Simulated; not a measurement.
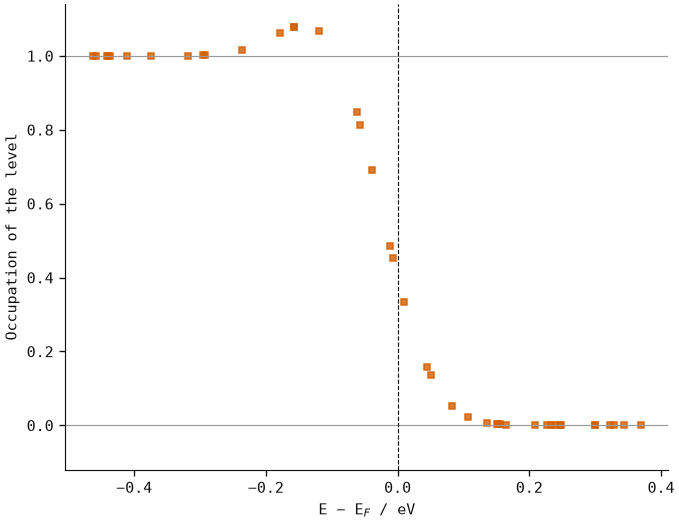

Occupations of the one-electron levels of the k mesh against their energy, from a run on Al, space group Im-3m, 1 atom in the cell, with the program.

**Which smearing scheme was used (Fermi-Dirac, Gaussian, Methfessel-Paxton or cold), and about what width?**

cold (Marzari-Vanderbilt) smearing with a width of 0.1 eV. The occupations overshoot 1 below the Fermi level (up to 1.08) but never turn negative, and they are not symmetric about it.

The run behind this took 4.8 s (wall time) on one thread of Arm Neoverse V2. The host was shared with other jobs. The program was a development build.
